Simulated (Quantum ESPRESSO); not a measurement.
**Relaxation of cell and atoms, with input and output: Ge$_{2}$Sb$_{2}$Te$_{5}$ (part 2 of 2)**

Ge$_{2}$Sb$_{2}$Te$_{5}$ (9 atoms in the cell); Kohn-Sham DFT of a periodic cell, PBE with D3(BJ), SSSP 1.3 efficiency PBE, no spin polarisation (Quantum ESPRESSO 7.5); cutoff 748.31 eV, 9×9×2 k-mesh, Gaussian smearing of 0.05 eV. The structure was built on a prototype by a generator; it need not be a known phase.

Geometry of the input (Å; fractional positions):
```
4.2250  0.0000  0.0000
-2.1125  3.6590  0.0000
0.0000  0.0000  17.2400
Te 0.0000  0.0000  0.0000
Sb 0.6667  0.3333  0.1061
Sb 0.3333  0.6667  0.8939
Te 0.3333  0.6667  0.2065
Te 0.6667  0.3333  0.7935
Ge 0.0000  0.0000  0.3265
Ge 0.0000  0.0000  0.6735
Te 0.6667  0.3333  0.4173
Te 0.3333  0.6667  0.5827
```

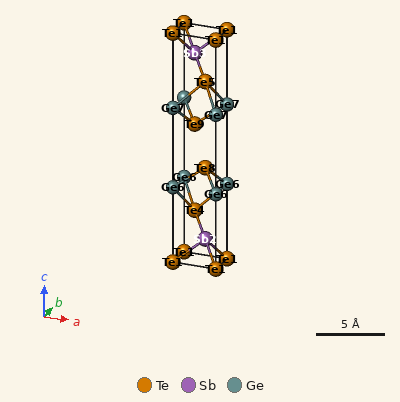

The structure (ball-and-stick view of the cell of the calculation, seen slightly off an axis; atoms are numbered from 1 in the order of the input). An atom can appear more than once, as a periodic image.

### Output, continued
```
     total energy              =    -930.02987220 Ry
     estimated scf accuracy    <          3.5E-10 Ry

     iteration # 25     ecut=    55.00 Ry     beta= 0.50
     Davidson diagonalization with overlap
     ethr =  4.02E-13,  avg # of iterations =  2.1

     total energy              =    -930.02987220 Ry
     estimated scf accuracy    <          4.5E-11 Ry

     iteration # 26     ecut=    55.00 Ry     beta= 0.50
     Davidson diagonalization with overlap
     ethr =  1.00E-13,  avg # of iterations =  1.8

     End of self-consistent calculation

          k = 0.0000 0.0000 0.0000 ( 12617 PWs)   bands (ev):

   -22.1402 -22.1402 -22.1399 -22.1399 -22.1335 -22.1330 -22.1326 -22.1326
   -22.1322 -22.1322 -17.1169 -17.1169 -17.1169 -17.1169 -17.1065 -17.1065
   -17.1065 -17.1065 -17.1032 -17.1031  -5.8366  -5.3750  -4.9838  -4.2307
    -4.1841  -1.4978  -0.3814   1.1012   1.4241   4.9365   5.4340   5.4340
     5.5404   5.6053   5.6053   6.0189   6.0189   6.1274   6.1274   6.3451
     6.3451   6.4460   6.6494   7.6625   7.8511   7.8511   8.3892   8.8690
     8.8690   8.9050   9.4667   9.4667   9.6082   9.8663  10.1818  10.1818
    11.7593

          k =-0.0000-0.0000-0.1213 ( 12630 PWs)   bands (ev):

   -22.1402 -22.1402 -22.1399 -22.1399 -22.1335 -22.1330 -22.1326 -22.1326
   -22.1322 -22.1322 -17.1169 -17.1169 -17.1169 -17.1169 -17.1065 -17.1065
   -17.1065 -17.1065 -17.1032 -17.1031  -5.8303  -5.4204  -4.8326  -4.5440
    -3.9644  -1.5962  -0.0998   0.6132   1.7476   4.7421   5.4341   5.4341
     5.6049   5.6049   5.9980   5.9991   5.9991   6.0259   6.1817   6.1817
     6.3051   6.3051   6.7814   7.6394   7.8918   7.8918   8.4134   8.7267
     8.7267   8.9094   9.5260   9.7542   9.7542   9.9395   9.9884   9.9884
    11.7825

          k = 0.0000 0.1279-0.0000 ( 12631 PWs)   bands (ev):

   -22.1403 -22.1400 -22.1395 -22.1393 -22.1332 -22.1330 -22.1327 -22.1327
   -22.1324 -22.1322 -17.1171 -17.1171 -17.1166 -17.1166 -17.1066 -17.1066
   -17.1065 -17.1065 -17.1030 -17.1029  -5.7223  -5.2681  -4.8808  -4.1387
    -4.1119  -1.4773  -0.3990   0.9139   1.2510   4.3499   4.7153   4.8737
     4.9838   5.0506   5.3116   5.3686   5.8337   5.9541   6.0492   6.3820
     6.4830   6.6555   7.1269   7.6907   8.0803   8.1212   8.3737   8.8265
     8.9284   9.4248   9.7285   9.9546   9.9550  10.1995  10.2314  10.5297
    11.7399

          k = 0.0000 0.1279-0.1213 ( 12682 PWs)   bands (ev):

   -22.1403 -22.1400 -22.1395 -22.1393 -22.1332 -22.1330 -22.1327 -22.1327
   -22.1324 -22.1322 -17.1171 -17.1171 -17.1166 -17.1166 -17.1066 -17.1066
   -17.1065 -17.1065 -17.1030 -17.1029  -5.7161  -5.3125  -4.7328  -4.4516
    -3.8922  -1.5621  -0.1824   0.5753   1.4498   4.3550   4.7410   4.8055
     5.0312   5.0470   5.3321   5.3918   5.7469   5.8045   6.2041   6.2937
     6.5988   6.6841   7.1358   7.6744   8.0486   8.0681   8.3981   8.8735
     9.0720   9.2683   9.6743   9.8309   9.9837  10.2846  10.4106  10.4178
    11.7336

          k = 0.0000 0.2558-0.0000 ( 12616 PWs)   bands (ev):

   -22.1407 -22.1403 -22.1380 -22.1377 -22.1339 -22.1333 -22.1329 -22.1322
   -22.1321 -22.1318 -17.1176 -17.1176 -17.1159 -17.1159 -17.1070 -17.1070
   -17.1064 -17.1064 -17.1024 -17.1024  -5.3871  -4.9598  -4.5843  -3.9258
    -3.8799  -1.4834  -0.5824   0.4236   0.7600   3.1652   3.6252   4.1566
     4.2590   4.4844   4.7875   4.9185   5.3520   5.4877   5.8238   6.0340
     6.1938   6.2955   6.9180   7.5619   8.2276   8.3069   8.5667   9.4164
     9.4995   9.8980  10.1105  10.2318  10.3667  10.7526  10.9136  11.0167
    11.6245

          k = 0.0000 0.2558-0.1213 ( 12608 PWs)   bands (ev):

   -22.1407 -22.1403 -22.1380 -22.1377 -22.1339 -22.1333 -22.1329 -22.1322
   -22.1321 -22.1318 -17.1176 -17.1176 -17.1159 -17.1159 -17.1070 -17.1070
   -17.1064 -17.1064 -17.1024 -17.1024  -5.3812  -5.0003  -4.4480  -4.1956
    -3.7010  -1.5264  -0.5241   0.3939   0.7604   3.1384   3.8277   3.9601
     4.1752   4.4866   4.9062   4.9311   5.3737   5.4394   5.8173   5.9938
     6.2825   6.5048   6.6731   7.3205   8.3738   8.3881   8.9416   9.2928
     9.2943   9.7380   9.9452  10.3137  10.3952  10.7770  11.0412  11.2847
    11.4699

          k = 0.0000 0.3837-0.0000 ( 12582 PWs)   bands (ev):

   -22.1413 -22.1409 -22.1363 -22.1360 -22.1348 -22.1341 -22.1330 -22.1323
   -22.1310 -22.1306 -17.1183 -17.1183 -17.1151 -17.1151 -17.1074 -17.1074
   -17.1063 -17.1063 -17.1018 -17.1018  -4.8618  -4.5017  -4.1446  -3.7251
    -3.5432  -1.7165  -1.1018  -0.1024   0.1304   2.2320   3.0740   3.3784
     3.8250   4.0448   4.5434   4.5682   4.9303   5.1976   5.4015   5.5924
     5.6229   6.0658   6.4837   7.0313   8.3603   8.4334   8.9712   9.1755
     9.5897   9.8019   9.8829  10.3693  10.6371  10.7673  11.4300  12.0741
    12.2149

          k = 0.0000 0.3837-0.1213 ( 12558 PWs)   bands (ev):

   -22.1413 -22.1409 -22.1363 -22.1360 -22.1348 -22.1341 -22.1330 -22.1323
   -22.1310 -22.1306 -17.1183 -17.1183 -17.1151 -17.1151 -17.1074 -17.1074
   -17.1063 -17.1063 -17.1018 -17.1018  -4.8567  -4.5313  -4.0402  -3.8672
    -3.4793  -1.7124  -1.1137  -0.0969   0.1334   2.2575   2.8696   3.5984
     4.0178   4.0516   4.4619   4.4935   4.7475   5.0744   5.3696   5.4063
     6.0975   6.1700   6.3491   7.4175   7.9684   8.3665   8.4181   9.4885
     9.6744   9.7644  10.4182  10.6408  10.7058  10.7635  11.1846  11.3687
    12.0918

          k = 0.0000 0.5116-0.0000 ( 12566 PWs)   bands (ev):

   -22.1417 -22.1413 -22.1354 -22.1354 -22.1350 -22.1346 -22.1329 -22.1322
   -22.1303 -22.1299 -17.1187 -17.1187 -17.1146 -17.1146 -17.1077 -17.1076
   -17.1062 -17.1062 -17.1014 -17.1014  -4.2424  -4.0615  -3.8044  -3.6500
    -3.3467  -2.1461  -1.5664  -0.5109  -0.3343   1.7931   2.6939   3.3853
     3.6240   3.8123   4.3372   4.4013   4.5594   4.7079   4.8985   5.4388
     5.6949   5.9209   6.5089   6.7067   8.2227   8.4043   8.4515   9.1615
     9.4730   9.5086  10.3104  10.5396  10.6129  11.1093  11.5328  11.6391
    12.0833

          k = 0.0000 0.5116-0.1213 ( 12562 PWs)   bands (ev):

   -22.1417 -22.1413 -22.1354 -22.1354 -22.1350 -22.1346 -22.1329 -22.1322
   -22.1303 -22.1299 -17.1187 -17.1187 -17.1146 -17.1146 -17.1077 -17.1076
   -17.1062 -17.1062 -17.1014 -17.1014  -4.2393  -4.0705  -3.7909  -3.6576
    -3.3466  -2.1488  -1.5619  -0.5186  -0.3286   1.7907   2.7114   3.4036
     3.5691   3.8207   4.2450   4.2723   4.6622   4.9043   5.1828   5.2384
     5.6462   5.8752   6.0705   7.3249   7.8174   8.2881   8.5932   9.3764
     9.6275   9.9259   9.9505  10.2916  10.5338  10.5745  11.8448  12.1254
    12.2606

          k = 0.1108 0.1918-0.0000 ( 12643 PWs)   bands (ev):

   -22.1404 -22.1401 -22.1386 -22.1384 -22.1335 -22.1333 -22.1327 -22.1324
   -22.1323 -22.1320 -17.1174 -17.1174 -17.1161 -17.1161 -17.1069 -17.1069
   -17.1065 -17.1064 -17.1026 -17.1026  -5.4974  -5.0601  -4.6808  -3.9803
    -3.9640  -1.4661  -0.5022   0.5921   0.8939   3.6500   3.9180   4.0548
     4.5181   4.5966   4.7555   5.1629   5.3129   5.5438   5.6522   6.4606
     6.5887   6.6401   6.9733   7.3672   8.0059   8.5592   8.7641   9.0095
     9.3905   9.7057   9.8700  10.2340  10.5331  10.7691  10.8319  10.9480
    11.6806

          k = 0.1108 0.1918-0.1213 ( 12642 PWs)   bands (ev):

   -22.1404 -22.1401 -22.1386 -22.1384 -22.1335 -22.1333 -22.1327 -22.1324
   -22.1323 -22.1320 -17.1174 -17.1174 -17.1161 -17.1161 -17.1069 -17.1069
   -17.1065 -17.1064 -17.1026 -17.1026  -5.4913  -5.1021  -4.5399  -4.2769
    -3.7594  -1.5246  -0.3920   0.4532   0.9681   3.6556   3.9404   4.1611
     4.1669   4.6708   4.8657   5.3221   5.3966   5.5823   5.6520   5.8955
     6.6304   6.8103   7.1866   7.2907   8.1272   8.4685   8.5821   8.8496
     9.8248   9.8401  10.0162  10.0827  10.2941  10.4831  11.0027  11.0033
    11.7214

          k = 0.1108 0.3197-0.0000 ( 12599 PWs)   bands (ev):

   -22.1406 -22.1403 -22.1372 -22.1370 -22.1343 -22.1339 -22.1330 -22.1325
   -22.1314 -22.1310 -17.1179 -17.1179 -17.1155 -17.1155 -17.1072 -17.1072
   -17.1064 -17.1064 -17.1020 -17.1020  -5.0650  -4.6724  -4.3091  -3.7752
    -3.6605  -1.5651  -0.9040   0.1124   0.3098   2.7165   3.2105   3.4191
     3.8872   4.1236   4.2953   4.7139   4.9629   5.1512   5.2477   5.5906
     6.3024   6.6224   6.8434   7.0392   8.3127   8.4790   8.7178   9.1540
     9.9831  10.1380  10.2976  10.4553  10.6818  11.0200  11.2506  11.4976
    12.0449

          k = 0.1108 0.3197-0.1213 ( 12604 PWs)   bands (ev):

   -22.1406 -22.1403 -22.1372 -22.1370 -22.1343 -22.1339 -22.1330 -22.1325
   -22.1314 -22.1310 -17.1179 -17.1179 -17.1155 -17.1155 -17.1072 -17.1072
   -17.1064 -17.1064 -17.1020 -17.1020  -5.0595  -4.7077  -4.1871  -3.9777
    -3.5445  -1.5803  -0.8954   0.1257   0.2972   2.6940   3.2059   3.5471
     3.8852   4.0933   4.2297   4.5959   4.7173   5.3582   5.4776   5.8511
     6.1012   6.3767   6.7603   7.2274   8.2166   8.5202   8.7819   9.3897
     9.7518  10.0173  10.1278  10.5319  10.8226  11.1392  11.2963  11.4421
    11.9213

          k = 0.1108 0.4476-0.0000 ( 12570 PWs)   bands (ev):

   -22.1410 -22.1406 -22.1360 -22.1358 -22.1350 -22.1343 -22.1331 -22.1325
   -22.1305 -22.1301 -17.1184 -17.1184 -17.1150 -17.1150 -17.1075 -17.1075
   -17.1064 -17.1063 -17.1016 -17.1015  -4.4806  -4.1978  -3.8606  -3.6384
    -3.3708  -1.9330  -1.4692  -0.3782  -0.2272   2.0201   2.9487   3.1981
     3.4422   3.6385   3.8738   4.4805   4.6133   4.8403   5.2267   5.2598
     5.7085   6.0731   6.7639   6.9272   8.1571   8.4031   8.7194   9.5049
     9.9301  10.1354  10.2320  10.3235  10.9063  10.9467  11.4685  12.0641
    12.1656

          k = 0.1108 0.4476-0.1213 ( 12568 PWs)   bands (ev):

   -22.1410 -22.1406 -22.1360 -22.1358 -22.1350 -22.1343 -22.1331 -22.1325
   -22.1305 -22.1301 -17.1184 -17.1184 -17.1150 -17.1150 -17.1075 -17.1075
   -17.1064 -17.1063 -17.1016 -17.1015  -4.4765  -4.2167  -3.7821  -3.7164
    -3.3570  -1.9323  -1.4674  -0.3926  -0.2147   2.0550   2.7528   3.1876
     3.5856   3.9116   3.9786   4.3435   4.4097   4.5835   5.1377   5.4297
     5.9135   6.2306   6.6416   6.8312   8.2808   8.4537   8.6323   9.2303
     9.8166  10.1441  10.4284  10.5129  10.9872  11.2563  11.3685  11.4664
    12.2763

          k = 0.1108 0.5755-0.0000 ( 12568 PWs)   bands (ev):

   -22.1412 -22.1407 -22.1357 -22.1353 -22.1353 -22.1345 -22.1331 -22.1324
   -22.1302 -22.1298 -17.1186 -17.1186 -17.1148 -17.1148 -17.1076 -17.1076
   -17.1063 -17.1063 -17.1014 -17.1013  -3.9579  -3.9369  -3.8483  -3.5365
    -3.3015  -2.2263  -1.7205  -0.5949  -0.4884   1.8287   2.6494   3.1563
     3.4171   3.8501   3.9509   4.1832   4.1900   4.4872   4.9174   5.4993
     5.5993   5.9742   6.8352   6.9127   8.0793   8.0959   8.3895   9.5782
    10.1640  10.1761  10.2493  10.7965  10.8643  11.0479  11.1951  11.3255
    12.4503

          k = 0.1108 0.5755-0.1213 ( 12564 PWs)   bands (ev):

   -22.1412 -22.1407 -22.1357 -22.1353 -22.1353 -22.1345 -22.1331 -22.1324
   -22.1302 -22.1298 -17.1186 -17.1186 -17.1148 -17.1148 -17.1076 -17.1076
   -17.1063 -17.1063 -17.1014 -17.1013  -3.9545  -3.9400  -3.8493  -3.5355
    -3.3022  -2.2238  -1.7251  -0.5754  -0.5051   1.7993   2.8551   3.1455
     3.3624   3.3973   3.9445   4.1272   4.6414   4.6922   5.0229   5.2786
     5.4217   6.4027   6.4490   6.4774   8.4808   8.5209   8.8628   9.1486
     9.5660   9.9317  10.1490  10.2249  11.2057  11.2176  11.5959  12.1337
    12.7056

          k = 0.2215 0.3837-0.0000 ( 12581 PWs)   bands (ev):

   -22.1401 -22.1398 -22.1367 -22.1367 -22.1345 -22.1344 -22.1332 -22.1328
   -22.1306 -22.1303 -17.1180 -17.1180 -17.1153 -17.1153 -17.1073 -17.1073
   -17.1065 -17.1065 -17.1016 -17.1016  -4.5665  -4.2525  -3.9118  -3.6062
    -3.3857  -1.7764  -1.4703  -0.2686  -0.2388   2.4699   2.5815   3.3415
     3.4139   3.5780   3.7049   4.0130   4.1288   5.1876   5.3865   5.7432
     5.7892   5.9290   6.4999   7.0635   8.4622   8.7591   8.8347   9.8411
     9.8442   9.9140  10.3103  11.2027  11.4564  11.5200  11.7850  11.8797
    12.1317

          k = 0.2215 0.3837-0.1213 ( 12584 PWs)   bands (ev):

   -22.1401 -22.1398 -22.1367 -22.1367 -22.1345 -22.1344 -22.1332 -22.1328
   -22.1306 -22.1303 -17.1180 -17.1180 -17.1153 -17.1153 -17.1073 -17.1073
   -17.1065 -17.1065 -17.1016 -17.1016  -4.5619  -4.2764  -3.8134  -3.7209
    -3.3492  -1.7777  -1.4699  -0.2709  -0.2363   2.5057   2.5735   3.1239
     3.3611   3.5703   4.0751   4.2323   4.3165   4.4902   5.1508   5.4345
     6.2600   6.4418   6.5958   6.8856   8.4071   8.4094   8.7121   9.5155
    10.3064  10.3270  10.8620  10.9413  11.1233  11.1665  11.7830  11.8102
    12.1240

          k = 0.2215 0.5116-0.0000 ( 12581 PWs)   bands (ev):

   -22.1398 -22.1394 -22.1367 -22.1364 -22.1347 -22.1342 -22.1335 -22.1329
   -22.1302 -22.1300 -17.1180 -17.1180 -17.1153 -17.1152 -17.1073 -17.1073
   -17.1066 -17.1066 -17.1014 -17.1013  -4.0032  -3.8638  -3.6436  -3.4646
    -3.2346  -2.1349  -1.9256  -0.6265  -0.5803   2.0965   2.5920   2.8927
     3.0251   3.4822   3.7242   3.7700   3.9898   4.5713   4.9686   5.4720
     5.8681   6.1607   6.3698   6.6593   8.4353   8.7133   8.8646   9.6843
     9.8404  10.3618  11.0912  11.3807  11.4833  11.5753  11.7062  11.8573
    12.5250

          k = 0.2215 0.5116-0.1213 ( 12592 PWs)   bands (ev):

   -22.1398 -22.1394 -22.1367 -22.1364 -22.1347 -22.1342 -22.1335 -22.1329
   -22.1302 -22.1300 -17.1180 -17.1180 -17.1153 -17.1152 -17.1073 -17.1073
   -17.1066 -17.1066 -17.1014 -17.1013  -4.0008  -3.8700  -3.6363  -3.4685
    -3.2342  -2.1352  -1.9254  -0.6239  -0.5831   2.0906   2.6220   2.9562
     3.0393   3.3337   3.4430   4.0319   4.0725   4.8790   4.8890   5.2035
     5.6784   6.0733   6.6751   6.7578   8.3960   8.5997   8.6693  10.0134
    10.0921  10.4010  10.7436  11.0253  11.4271  11.7196  11.7964  12.0839
    12.3615

          k = 0.3323 0.5755-0.0000 ( 12594 PWs)   bands (ev):

   -22.1384 -22.1384 -22.1378 -22.1371 -22.1343 -22.1339 -22.1339 -22.1334
   -22.1301 -22.1301 -17.1178 -17.1178 -17.1155 -17.1155 -17.1071 -17.1071
   -17.1069 -17.1069 -17.1013 -17.1013  -3.7078  -3.7078  -3.6166  -3.2534
    -3.2534  -2.2153  -2.2153  -0.7746  -0.6831   2.2442   2.5652   2.5652
     3.0590   3.0590   3.0591   4.2596   4.2596   4.6265   4.8712   4.8712
     5.1851   6.5564   6.5564   6.8261   8.4331   8.4381   8.4381  10.5183
    10.6535  10.6535  10.9966  10.9966  11.1587  12.3953  12.4595  12.4595
    13.1601

          k = 0.3323 0.5755-0.1213 ( 12630 PWs)   bands (ev):

   -22.1384 -22.1384 -22.1378 -22.1371 -22.1343 -22.1339 -22.1339 -22.1334
   -22.1301 -22.1301 -17.1178 -17.1178 -17.1155 -17.1155 -17.1071 -17.1071
   -17.1069 -17.1069 -17.1013 -17.1013  -3.7078  -3.7078  -3.6166  -3.2534
    -3.2534  -2.2153  -2.2153  -0.7769  -0.6803   2.2193   2.5142   2.5142
     3.1564   3.2581   3.2581   3.8542   3.8542   4.2834   5.4348   5.4348
     6.0188   6.0542   6.0879   6.0879   8.9335   8.9335   9.0092   9.7780
     9.8307   9.8307  11.8194  11.8194  11.9174  11.9986  12.1143  12.1143
    13.3381

     the Fermi energy is     7.7562 ev

!    total energy              =    -930.02987220 Ry
     estimated scf accuracy    <          1.0E-11 Ry
     smearing contrib. (-TS)   =      -0.00003737 Ry
     internal energy E=F+TS    =    -930.02983483 Ry

     The total energy is F=E-TS. E is the sum of the following terms:
     one-electron contribution =    -524.63325552 Ry
     hartree contribution      =     316.41621493 Ry
     xc contribution           =    -276.67502419 Ry
     ewald contribution        =    -444.86734418 Ry
     DFT-D3 Dispersion         =      -0.27042586 Ry

     convergence has been achieved in  26 iterations

     Forces acting on atoms (cartesian axes, Ry/au):

     atom    1 type  1   force =     0.00000000    0.00000000   -0.00000000
     atom    2 type  2   force =     0.00000000    0.00000000    0.00003056
     atom    3 type  2   force =    -0.00000000   -0.00000000   -0.00003056
     atom    4 type  1   force =    -0.00000000   -0.00000000   -0.00004267
     atom    5 type  1   force =     0.00000000    0.00000000    0.00004267
     atom    6 type  3   force =     0.00000000    0.00000000    0.00006395
     atom    7 type  3   force =    -0.00000000   -0.00000000   -0.00006395
     atom    8 type  1   force =    -0.00000000   -0.00000000   -0.00012768
     atom    9 type  1   force =     0.00000000    0.00000000    0.00012768

     Total force =     0.000215     Total SCF correction =     0.000020

     Computing stress (Cartesian axis) and pressure

          total   stress  (Ry/bohr**3)                   (kbar)     P=       -0.16
  -0.00000111  -0.00000000   0.00000000           -0.16       -0.00        0.00
  -0.00000000  -0.00000111   0.00000000           -0.00       -0.16        0.00
  -0.00000000  -0.00000000  -0.00000102           -0.00       -0.00       -0.15

=------------------------------------------------------------------------------=
   JOB DONE.
=------------------------------------------------------------------------------=
```

### Results in brief

| quantity | value |
| --- | --- |
| outcome | converged |
| space group (tolerance 0.01 Å) | P-3m1 (164) |
| electrons treated | 88 |
| free energy | −12653.7010 eV |
| Fermi energy | 7.756 eV |
| gap on the k-point mesh | 0.13 eV |
| pressure | −0.02 GPa |
| final volume | 270.93 Å³ |
| largest force (length of the vector) at the end | 0.003 eV/Å |
| final cell | a = 4.238 Å, b = 4.238 Å, c = 17.415 Å, α = 90.00°, β = 90.00°, γ = 120.00° |
| hardware | 4 threads of Intel Xeon (Granite Rapids), 192 GiB of memory available, shared host |
| wall time | 33 min (CPU time 2.1 h) |
| peak memory | 1.6 GiB |
